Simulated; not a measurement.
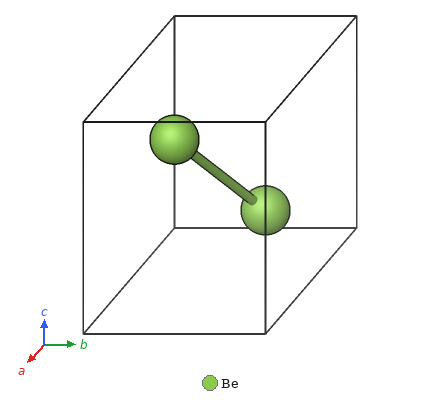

The structure, seen along [211]; the drawing may span several cells.

Given this structure, coordinates from a relaxation with the program, DFT PBE, scalar-relativistic, plane waves, PAW; the starting structure was generated, so it need not be a known form of this composition, written in its standard cell:

```
CELL_PARAMETERS angstrom
2.26494 0.00000 0.00000
-1.13247 1.96149 0.00000
0.00000 0.00000 3.56058
ATOMIC_POSITIONS crystal
Be 0.33333 0.66667 0.25000
Be 0.66667 0.33333 0.75000
```

> What does the kinematic electron diffraction pattern along [211] look like at 80 kV (B = 0.8 Å²)?

The spots form a centred rectangular net with both shortest vectors at d = 1.72 Å, 81.3° apart. They are 0 1 -1 and -1 1 1. The pattern has symmetry 2mm. A glide plane extinguishes reflections such as 1 1 -3, 2 -1 -3.

Strongest reflections with d > 0.80 Å, one of each family (|F|² from tabulated Gaussian fits of the electron scattering factors, times a small damping for the curvature of the Ewald sphere):

```tsv
hkl	d (Å)	I (strongest = 100)
1 -1 -1	1.718	100
1 -2 0	1.132	26
1 0 -2	1.318	12
2 -2 -2	0.859	2
```

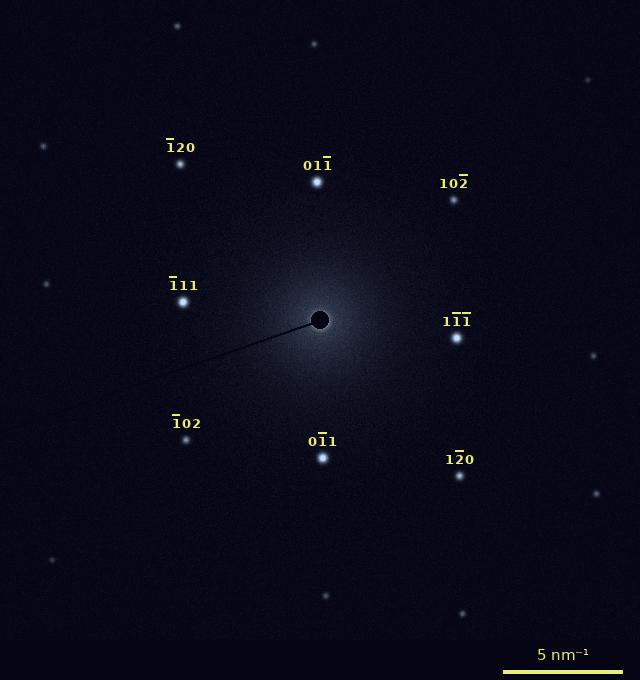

Calculated pattern, seen from the source side with [211] pointing towards the source.

Run time: the PBE cell relaxation behind this (2 atoms in its input) took 14 s of wall time on one thread (processor not recorded). The program was a development build.
